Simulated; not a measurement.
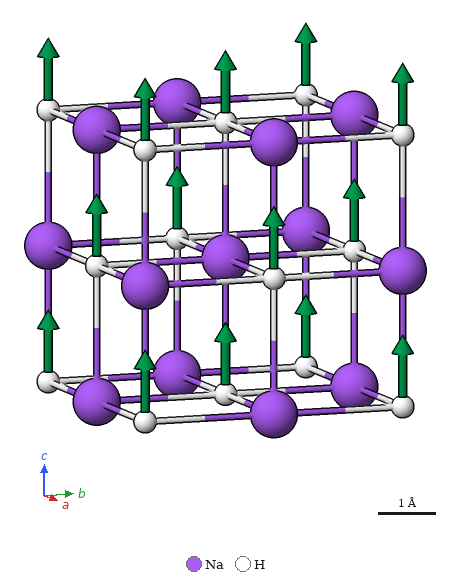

One vibrational mode of crystalline NaH (a generated structure) at the zone centre. The green arrows are the displacements of the atoms (eigenvector over the root of the mass), of arbitrary overall length and sign. The picture is a ball-and-stick view of the conventional cell (4 times the calculation's cell), seen slightly off an axis. Lengths and directions refer to the drawn axes.

Method: DFT PBE, scalar-relativistic, plane waves, PAW.

Input
```yaml
crystal:
  lattice:
    - [0.0, 2.4156894544, 2.4156894544]
    - [2.4156894544, 0.0, 2.4156894544]
    - [2.4156894544, 2.4156894544, 0.0]
  atoms:
    - { symbol: Na, position: [0.5, 0.5, 0.5] }
    - { symbol: H, position: [0.0, 0.0, 0.0] }
basis:
  ecutwfc: 420
kpoints:
  mp_grid: { grid: [8, 8, 8] }
hamiltonian:
  xc: pbe
scf:
  occupations: { method: fixed }
output:
  eigenvalues: true
phonons:
  method: dfpt
  dielectric: true
  rigid_motions: translations
  eigenvectors: true
  qmesh: [4, 4, 4]
  temperatures: { t_max: 1000, t_step: 100 }
  qpath:
    path:
      - [[0.0, 0.0, 0.0], [0.5, 0.0, 0.5], [0.625, 0.25, 0.625]]
      - [[0.375, 0.375, 0.75], [0.0, 0.0, 0.0], [0.5, 0.5, 0.5], [0.5, 0.25, 0.75], [0.5, 0.0, 0.5]]
    npoints: 8
```

Command:
```bash
dft run input.yaml --threads 1 --pin off --max-ram 2048MiB --backend cpu --events-out ev --progress --plain --runs-dir out
```

Frequencies are those without the non-analytic (LO–TO) term.

Q: Describe the mode and give its frequency.

A: This is the T₁u mode (triply degenerate; one member of the set is drawn) at 61.3 meV, the only optical level, infrared-active by symmetry. The Na atoms hardly move; the H sublattice moves as a whole against them, along c; it stretches short H–Na bonds (2.42 Å); the kinetic energy is shared as H 96 %, Na 4 %. Its infrared intensity is 68 (D/Å)²/amu for the set. The value is the transverse one; the longitudinal partner lies at 890 cm⁻¹.

Cost: the PBE phonon run behind this took 41 s on one thread of Intel Xeon 6975P-C (Granite Rapids), with a peak memory of 0.56 GiB. The host was shared, and the program was a development build.
